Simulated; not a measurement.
# Run report: CdS, band-structure calculation

- system: CdS (P6₃/mmc, 4 atoms in the cell)
- method: DFT, r2SCAN+rVV10, plane waves, PAW, no spin polarisation

The structure was built on a prototype by a generator. The geometry comes from this level: r2scan-rvv10. Figures and captions count atoms from 1; the log counts them from 0 in places.

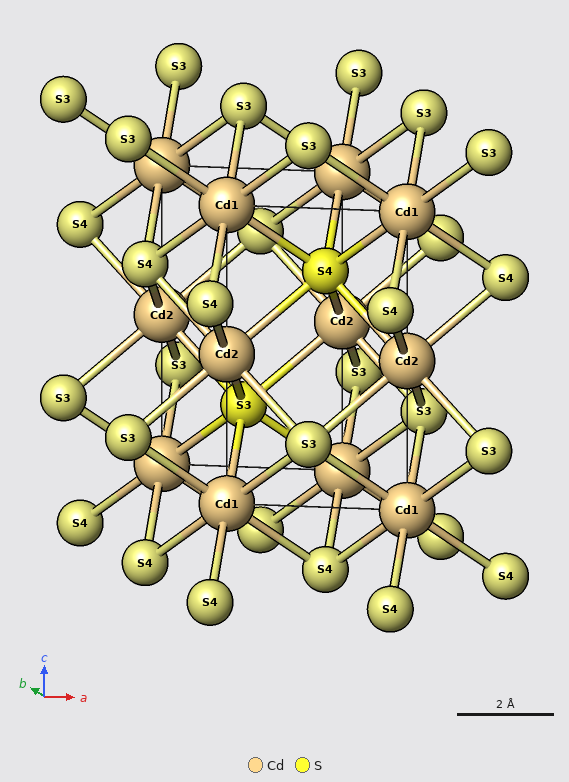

Fig. 1: The structure (ball-and-stick view of the cell of the calculation, seen slightly off an axis; neighbours outside the cell are drawn fainter; atoms are numbered from 1 in the order of the input). Near neighbours in the crystal (not all of them lie inside the picture): Cd has 6 S at 2.73 Å; S has 6 Cd at 2.73 Å.

### Results in brief

| quantity | value |
| --- | --- |
| outcome | converged |
| space group (tolerance 0.01 Å) | P6₃/mmc (194) |
| electrons treated | 52 |
| free energy | −18345.9732 eV |
| Fermi energy | 10.318 eV |
| gap on the k-point mesh | 1.29 eV |
| pressure | −0.03 GPa |
| largest force (length of the vector) | under 0.001 eV/Å |
| hardware | 2 threads of Arm Neoverse V2, 24 GiB of memory available, shared host |
| wall time | 12 s (CPU time 23 s) |
| peak memory | 0.68 GiB |

### Input
```yaml
crystal:
  lattice:
    - [3.8206670692, 0.0, 0.0]
    - [-1.9103335346, 3.3087947413, 0.0]
    - [0.0, 0.0, 6.4249656633]
  atoms:
    - { symbol: Cd, position: [0.0, 0.0, 0.0] }
    - { symbol: Cd, position: [0.0, 0.0, 0.5] }
    - { symbol: S, position: [0.3333333333, 0.6666666667, 0.25] }
    - { symbol: S, position: [0.6666666667, 0.3333333333, 0.75] }
kpoints:
  mp_grid: { grid: [12, 12, 4] }
  band_path:
    path:
      - [0.0, 0.0, 0.0]
      - [0.5, 0.0, 0.0]
      - [0.3333333333, 0.3333333333, 0.0]
      - [0.0, 0.0, 0.5]
      - [0.5, 0.0, 0.5]
      - [0.3333333333, 0.3333333333, 0.5]
    npoints: 1
hamiltonian:
  xc: r2scan
  dispersion: rvv10
scf:
  occupations: { method: fermi_dirac, width: 0.03 }
  n_extra_bands: 5
output:
  forces: true
  stress: true
  eigenvalues: true
```

Run as:
```bash
dft run input.yaml --threads 2 --pin off --max-ram 2211MiB --backend cpu --events-out ev --progress --plain --runs-dir out
```

### Log
```
scf.n_extra_bands = 5 over 26 filled bands (N_el = 52.0): the run solves 31 bands
Engine: dft, aarch64-unknown-linux-gnu
Pseudopotentials: kind: paw
Pseudopotential: Cd, paw, valence charge 20, recommended cutoff 500 eV (meta_gga), Cd.paw
Pseudopotential: S, paw, valence charge 6, recommended cutoff 500 eV (meta_gga), S.paw
Functional definition: r2SCAN+rVV10
  parameter k0 = 0.174
  parameter k1 = 0.065
  parameter a1 = 4.9479
  exchange = r2scan_x(k0 = k0, k1 = k1, a1 = a1)
  correlation = r2scan_c + rvv10(11.95, 0.0093)
Crystal: 4 atoms, lattice volume = 81.223 Å³
Basis set: ecut = 500 eV, 2045 PW (Γ), exchange–correlation on 128×128×216 points (64 copies of the dense FFT grid, shifted against one another)
Bands: 31, of which v1, the nominal top of the filled ones, is band 26 counted from 1 (25 counted from 0)
Symmetry: 24 space group operations
Space group: P63/mmc (ITA 194), of the structure as read, at distance tolerance 4.3e-5 Å
k-points: 57 of 576
Non-local potential: Cd, projectors of the file, l = 0: 3, l = 1: 2, l = 2: 2, l = 3: 1
Non-local potential: S, projectors of the file, l = 0: 2, l = 1: 2, l = 2: 2
PAW form: soft (Blöchl's): semilocal exchange-correlation on the pseudo side does not see the compensation charge
rVV10 density: all electrons in the spheres
PAW frozen core: Cd, regenerated for the run's functional (the file was generated under x = pbe(κ = 0.804, μ = 0.2195149727645171), c = pbe(β = 0.06672455060314922))
PAW frozen core: S, regenerated for the run's functional (the file was generated under x = pbe(κ = 0.804, μ = 0.2195149727645171), c = pbe(β = 0.06672455060314922))
PAW one-centre angular grid: Cd, 590 points (default); XC on 160 Gauss nodes
PAW one-centre angular grid: S, 302 points (default); XC on 160 Gauss nodes
Initial density: superposition of atomic densities (neutral atoms: chi_scale 0, normalization atom), corrected by the library's trained network
Initial wavefunctions: pseudopotential atomic-orbital guess
Functional: x = r2scan, c = r2scan + rvv10(b = 11.95, C = 0.0093); τ floored in thin density (d = 2e-4 eV/Å³)
SCF iter   1: F=—  HF=-18345.945064 eV  |F-HF|=—  |Δ(HF+E_count)|=         —  Δρ=6.69e-3  dr2=1.76e-2  dr2_τ=3.40e-2  ethr=1.77e-3  ⟨swp⟩=6.1  Hψ=7048  notcnv=0
preconditioner: auto → Resta (q_TF=auto, 2.533 Å⁻¹)  ε∞=5.2  [insulator: Δε(μ)=1.263 eV  Ē_g=12.094 eV  σ=0.030 eV  W_gap=1.00  n_scr=22 (ndim 8)  ℏωp=24.7 eV  f_vac=0.018  D(μ)=0.00/eV (n_scr^D=0)  ε∞_Penn≈5.2]
SCF iter   2: F=—  HF=-18345.971177 eV  |F-HF|=—  |Δ(HF+E_count)|=   2.61e-2  Δρ=4.19e-3  dr2=7.89e-3  dr2_τ=8.89e-4  ethr=3.39e-5  ⟨swp⟩=2.1  Hψ=2997  notcnv=0  defer=55
SCF iter   3: F=—  HF=-18345.973111 eV  |F-HF|=—  |Δ(HF+E_count)|=   1.93e-3  Δρ=5.25e-4  dr2=1.56e-4  dr2_τ=3.53e-5  ethr=1.52e-5  ⟨swp⟩=2.0  Hψ=2941  notcnv=0  defer=55
SCF iter   4: F=—  HF=-18345.973170 eV  |F-HF|=—  |Δ(HF+E_count)|=   5.94e-5  Δρ=1.87e-4  dr2=2.89e-5  dr2_τ=1.24e-6  ethr=3.00e-7  ⟨swp⟩=2.0  Hψ=2730  notcnv=0  defer=55
SCF iter   5: F=—  HF=-18345.973191 eV  |F-HF|=—  |Δ(HF+E_count)|=   2.09e-5  Δρ=3.47e-5  dr2=1.66e-6  dr2_τ=6.07e-8  ethr=5.55e-8  ⟨swp⟩=2.0  Hψ=2732  notcnv=0  defer=55
SCF iter   6: F=—  HF=-18345.973192 eV  |F-HF|=—  |Δ(HF+E_count)|=   2.80e-7  Δρ=1.46e-5  dr2=1.22e-7  dr2_τ=4.98e-9  ethr=3.20e-9  ⟨swp⟩=2.0  Hψ=2734  notcnv=0  defer=55
SCF iter   7: F=-18345.973192 eV  HF=-18345.973192 eV  |F-HF|=3.35e-9  |Δ(HF+E_count)|=   6.16e-9  Δρ=4.88e-6  dr2=1.47e-8  dr2_τ=4.80e-10  ethr=1.92e-10  ⟨swp⟩=8.0  Hψ=7109  notcnv=0
SCF 1 converged in 7 iterations: F = -18345.973192 eV  dr2 = 1.47e-8
  greatest PAW one-centre occupation: 1.002 electrons in one spin orbital (limit 2), on the Cd atom at site 1 (counted from 0), in its partial waves of l = 1
NSCF: frozen V_eff on 6 k-points
SCF converged after 7 iterations
Free energy (F): -18345.973192 eV
Harris-Foulkes:  -18345.973192 eV  (|F-HF|=3.35e-9)
Internal energy: -18345.973192 eV  (E = F + TS)
E sigma→0 (E₀):  -18345.973192 eV
Fermi energy:    10.318232 eV
--- Per-component energies (eV) ---
  E_band       = -930.055582
  E_kinetic    = 1224.523205
  E_local      = -7173.487651  (includes V_loc(G=0)·N_el)
  E_nonlocal   = 128.190308
  E_hartree    = 3331.465075
  E_xc         = -515.532009
  E_vxc        = -678.679938  (∫ρ·V_xc dr)
  E_paw        = -9433.490973  (= ΣΔE_a)
  E_vpaw       = -1136.222947  (= ΣTr[D̂ρ^β])
  E_aug_tail   = 0.000012  (compensation charges beyond the density's cutoff)
  E_vtau       = 42.682317  (kinetic-family band-sum trace: ∫τ·v_τ [+ j·A + Jᵃ·Aᵃ] dr)
  E_ewald      = -5906.292084
  E_core_change = -1.349075  (= ΣΔE_core)
  E_smearing   = -0.000000  (= −TS)
  E_closure    = 0.000000  (closes the sum)
  Σ components = -18345.973192   (vs F -18345.973192, Δ=0.00e0)
--- Forces (eV/Å), atoms counted from 1 ---
  atom   1  Cd    -0.00000000     0.00000000    -0.00000000
  atom   2  Cd    -0.00000000     0.00000000     0.00000000
  atom   3  S      0.00000000    -0.00000000     0.00000000
  atom   4  S      0.00000000     0.00000000     0.00000000
  max |Σ_I F_I| component: 3.70e-17 eV/Å
--- Stress (GPa, compression-positive) ---
       -0.029187       0.000000      -0.000000
        0.000000      -0.029187       0.000000
       -0.000000       0.000000      -0.024555
  P = ⅓ Tr σ = -0.0276 GPa (-0.276 kbar)
--- Band table (eV; the first three rows and the last of 57) ---
  k-point 0: bands = ["-94.8443", "-94.8437", "-55.0284", "-55.0151", "-55.0107", "-55.0107", "-55.0097", "-55.0097", "-3.7856", "-2.6749", "1.2336", "1.2694", "1.2694", "1.5934", "1.6288", "1.6288", "1.6420", "1.6420", "1.8946", "1.8946", "4.6158", "8.6244", "8.8090", "8.8090", "9.6312", "9.6312", "10.9256", "13.5875", "16.8644", "16.8644", "17.6074"]
  k-point 1: bands = ["-94.8442", "-94.8438", "-55.0264", "-55.0170", "-55.0105", "-55.0105", "-55.0098", "-55.0098", "-3.6528", "-2.8780", "1.3120", "1.3299", "1.3299", "1.5912", "1.5990", "1.5990", "1.6553", "1.6553", "1.8368", "1.8368", "4.9788", "7.5485", "8.9429", "8.9429", "9.5243", "9.5243", "11.9975", "13.6733", "16.9562", "16.9562", "17.1081"]
  k-point 2: bands = ["-94.8441", "-94.8441", "-55.0217", "-55.0217", "-55.0102", "-55.0102", "-55.0102", "-55.0102", "-3.2986", "-3.2986", "1.4731", "1.4731", "1.4731", "1.4731", "1.4834", "1.4834", "1.7304", "1.7304", "1.7304", "1.7304", "6.0434", "6.0434", "9.2471", "9.2471", "9.2471", "9.2471", "13.3208", "13.3208", "16.8851", "16.8851", "17.3601"]
  k-point 56: bands = ["-94.8440", "-94.8440", "-55.0216", "-55.0216", "-55.0112", "-55.0112", "-55.0112", "-55.0112", "-2.6667", "-2.6667", "1.3247", "1.3247", "1.6392", "1.6392", "1.6548", "1.6548", "1.7587", "1.7587", "2.2875", "2.2875", "5.3319", "5.3319", "6.1258", "6.1258", "9.2358", "9.2358", "13.7218", "13.7218", "14.4813", "14.4813", "17.9568"]
```

### File bands.tsv
```
# k_distance	band_0	band_1	band_2	band_3	band_4	band_5	band_6	band_7	band_8	band_9	band_10	band_11	band_12	band_13	band_14	band_15	band_16	band_17	band_18	band_19	band_20	band_21	band_22	band_23	band_24	band_25	band_26	band_27	band_28	band_29	band_30
# fermi_ev = 10.318232
# lock_threshold_ev = 1e-6
# [0, 0, 0] at k_distance = 0.000000
# [0.5, 0, 0] at k_distance = 0.949467
# [0.3333333333, 0.3333333333, 0] at k_distance = 1.497643
# [0, 0, 0.5] at k_distance = 2.698089
# [0.5, 0, 0.5] at k_distance = 3.647557
# [0.3333333333, 0.3333333333, 0.5] at k_distance = 4.195732
# levels_relative_to = fermi_ev
# free_energy_ev = -18345.973192
# largest_residual_norms_ev = 5.145e-4 5.791e-4 3.533e-4 4.527e-4 3.915e-4 4.410e-4 4.311e-4 5.572e-4 2.882e-4 5.569e-4 3.457e-4 3.263e-4 2.851e-4 3.573e-4 2.815e-4 3.105e-4 2.587e-4 3.286e-4 3.355e-4 3.558e-4 6.333e-4 1.170e-3 1.201e-3 1.618e-3 1.531e-3 1.509e-3 2.141e-3 9.756e-4 9.372e-4 1.683e-3 1.902e-3
0.000000	-105.162557	-105.161979	-65.346603	-65.333325	-65.328903	-65.328903	-65.327887	-65.327887	-14.103831	-12.993168	-9.084626	-9.048796	-9.048796	-8.724832	-8.689387	-8.689387	-8.676202	-8.676202	-8.423667	-8.423667	-5.702457	-1.693849	-1.509237	-1.509237	-0.687055	-0.687055	0.607378	3.269280	6.546137	6.546137	7.289129
0.949467	-105.162521	-105.161934	-65.346414	-65.333188	-65.330421	-65.329353	-65.329312	-65.328292	-13.192821	-12.906421	-9.143342	-9.078907	-9.005605	-8.919755	-8.541990	-8.501376	-8.466287	-8.402408	-8.223464	-7.831328	-5.240571	-4.600234	-3.927413	-2.862647	-2.155156	-0.742937	2.277517	3.522662	3.597156	5.703137	6.697970
1.497643	-105.162524	-105.161900	-65.346387	-65.333172	-65.329990	-65.329990	-65.328932	-65.328932	-12.988388	-12.988388	-9.103574	-8.855046	-8.855046	-8.765197	-8.765197	-8.478192	-8.478192	-8.252582	-8.252582	-8.231198	-5.607582	-3.820425	-3.036038	-3.036038	-2.726343	-2.726343	0.755222	5.307707	6.708854	6.708854	6.920504
2.698089	-105.162283	-105.162283	-65.339968	-65.339968	-65.328398	-65.328398	-65.328398	-65.328398	-13.616825	-13.616825	-8.845119	-8.845119	-8.845119	-8.845119	-8.834820	-8.834820	-8.587790	-8.587790	-8.587790	-8.587790	-4.274787	-4.274787	-1.071097	-1.071097	-1.071097	-1.071097	3.002532	3.002532	6.566826	6.566826	7.041836
3.647557	-105.162225	-105.162225	-65.339805	-65.339805	-65.329886	-65.329886	-65.328801	-65.328801	-13.054424	-13.054424	-8.807621	-8.807621	-8.805402	-8.805402	-8.703002	-8.703002	-8.440684	-8.440684	-8.342603	-8.342603	-5.470877	-5.470877	-2.075129	-2.075129	-1.916779	-1.916779	1.836771	1.836771	5.583917	5.583917	8.013808
4.195732	-105.162223	-105.162223	-65.339784	-65.339784	-65.329467	-65.329467	-65.329458	-65.329458	-12.984946	-12.984946	-8.993553	-8.993553	-8.679058	-8.679058	-8.663397	-8.663397	-8.559573	-8.559573	-8.030728	-8.030728	-4.986303	-4.986303	-4.192422	-4.192422	-1.082427	-1.082427	3.403548	3.403548	4.163025	4.163025	7.638531
```

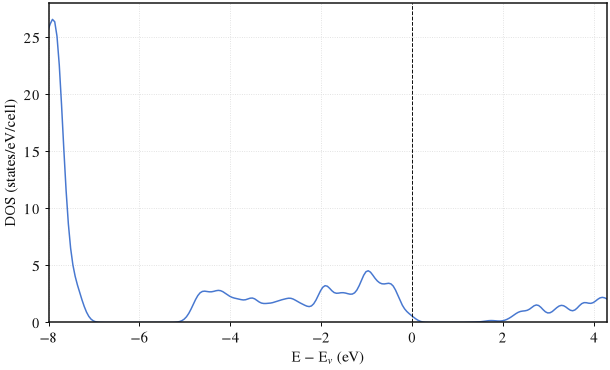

Fig. 2: Density of states (the curve is built from the levels of the k mesh with Gaussians 0.3 eV wide, which also blur the band edges), with energies from the valence-band top. There is a gap of 1.29 eV on the k-point mesh. Small ripples come from the finite k-point mesh.
